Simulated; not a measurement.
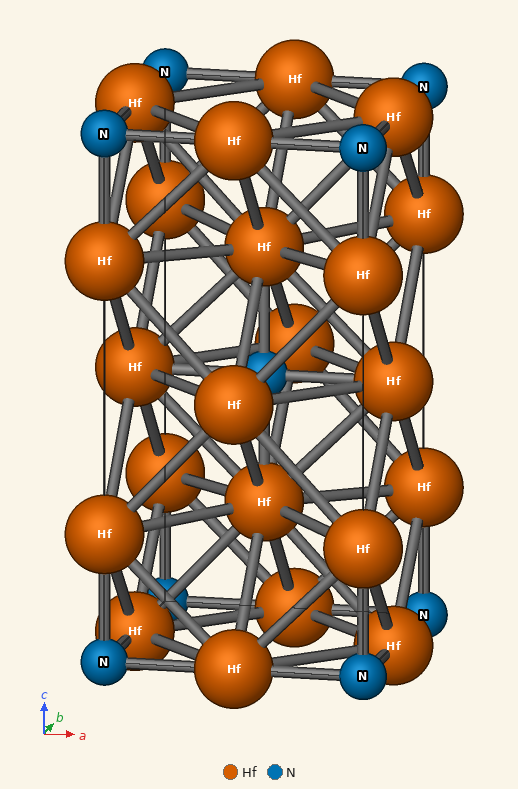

The image is a ball-and-stick drawing of a crystal, viewed slightly off an axis. The lines enclose the conventional unit cell; boundary atoms appear with their images. Cell: a = 4.49 Å, b = 4.49 Å, c = 9.20 Å, α = 90.00°, β = 90.00°, γ = 90.00°.

It goes back to a structure type filled with these elements by a generator (whether the compound takes this form wasn't checked). Earlier steps of the study, as a rule a relaxation of our own, may have changed the cell and positions, so they can lie some per cent off the listed ones. It was run through an electronic-structure code as a DFT input.

In words:

Answer. Formula: Hf4N. Space group: I4/mmm (No. 139). Lattice: body-centred tetragonal. Cell content 8 Hf, 2 N; Z = 2. Within bonding distance, the neighbour counts come to Hf 13 to 14 (mean 13.5) and N 6.

Theory: DFT PBEsol, scalar-relativistic, plane waves, PAW. Numerical settings: E_cut = 420 eV, k-points about 0.16 Å⁻¹ apart, Gaussian smearing of 0.1 eV, no spin polarisation.

How large a gap does the method give, if there is one?

Answer. No gap: in this calculation bands cross the Fermi level.

List the Bader charges.

Answer. Hf +0.35 to +0.66 e; N -2.03 e.

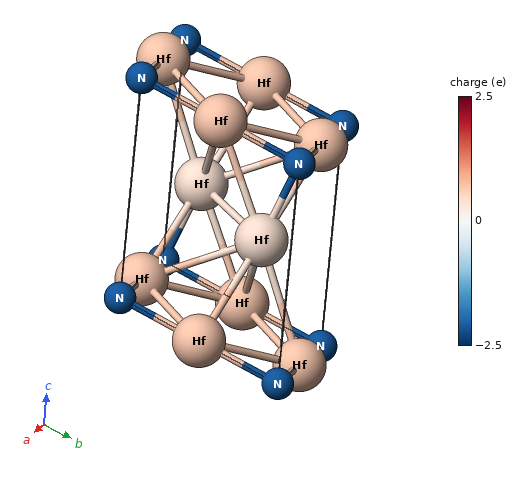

The atoms coloured by those charges. The run's cell of 5 atoms is drawn in a reduced setting, so axes and origin can differ from the first picture.

Does the calculation find this structure at rest?

Answer. No. The largest force is 0.17 eV/Å, on Hf. The pressure is -5.3 GPa, so the cell would contract.

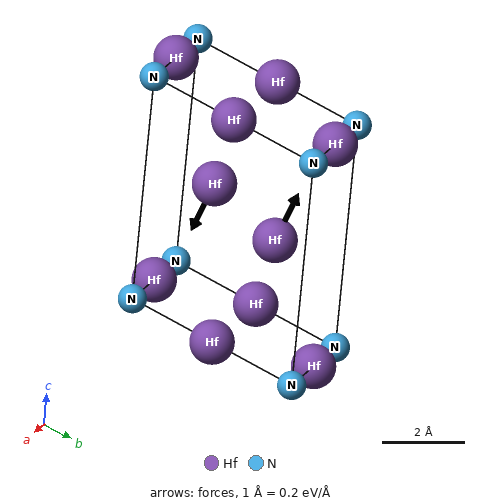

The forces as arrows. The run's cell of 5 atoms is drawn in a reduced setting, so axes and origin can differ from the first picture.

Run time: the PBEsol single point behind this (5 atoms in its input) took 1.8 min of wall time on one thread of Intel Xeon 6985P-C (Granite Rapids), with a peak memory of 1.3 GiB. Launch command: `dft run input.yaml --threads 1 --pin off --max-ram 2560MiB --backend cpu --events-out ev --progress --plain --runs-dir out`. The host was shared, and the program was a development build.
